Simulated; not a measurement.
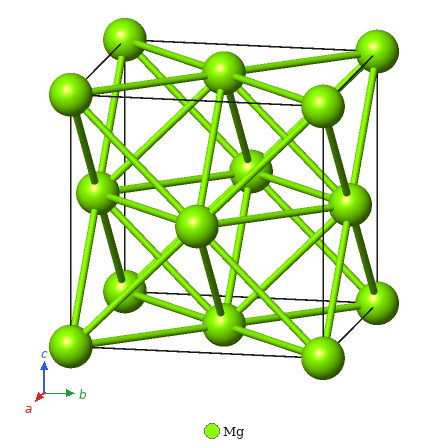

System: Mg, space group Fm-3m (No. 225). The picture shows the conventional cell.

Starting cell:
```yaml
crystal:
  lattice:
    - [0.00000, 2.28138, 2.28138]
    - [2.28138, 0.00000, 2.28138]
    - [2.28138, 2.28138, 0.00000]
  atoms:
    - { symbol: Mg, position: [0.00000, 0.00000, 0.00000] }
```

Computed with an electronic-structure code: plane-wave DFT, scalar-relativistic PAW made under PBE with cores redone for the functional, no dispersion; the given relaxed cell is scaled uniformly, energy at zero smearing counts from the unscaled cell, pressure at the given Fermi-Dirac smearing is positive in compression. Level: revPBE, no spin polarisation.

wave cutoff 420 eV; smearing width 0.1 eV; k mesh 13×13×13.

V(given) is 23.75 Å³/atom.

What does the calculation give for the energy change per atom against V/V(given)? The V/V(given) takes the values 0.88, 0.92, 0.96, 1.00, 1.04, 1.08, 1.12.

A third-order Birch–Murnaghan fit gives V0 = 23.75 Å³/atom, B0 = 33.8 GPa and B′ = 4.0. The energy change per atom is 44.48 meV at V/V(given) 0.88 and 29.89 meV at 1.12; the lowest computed point is at V/V(given) 1.00 (0.00 meV), in a single well.

| V/V(given) | energy change per atom (meV) |
| --- | --- |
| 0.88 | 44.48 |
| 0.92 | 18.37 |
| 0.96 | 4.27 |
| 1.00 | 0.00 |
| 1.04 | 3.78 |
| 1.08 | 14.14 |
| 1.12 | 29.89 |

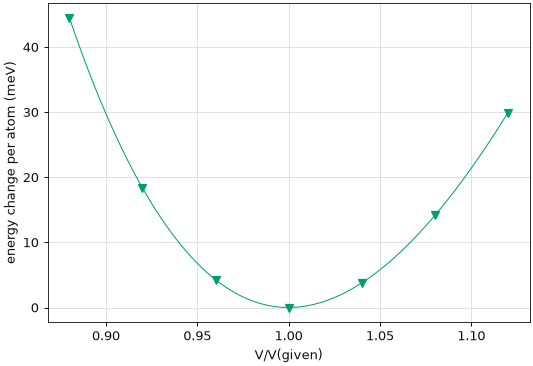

Run times: 7 timed runs behind this (revPBE equation of state) took 1.1 to 1.5 s of wall time each (median 1.1 s), on 2 threads (processor not recorded). The program was a development build.
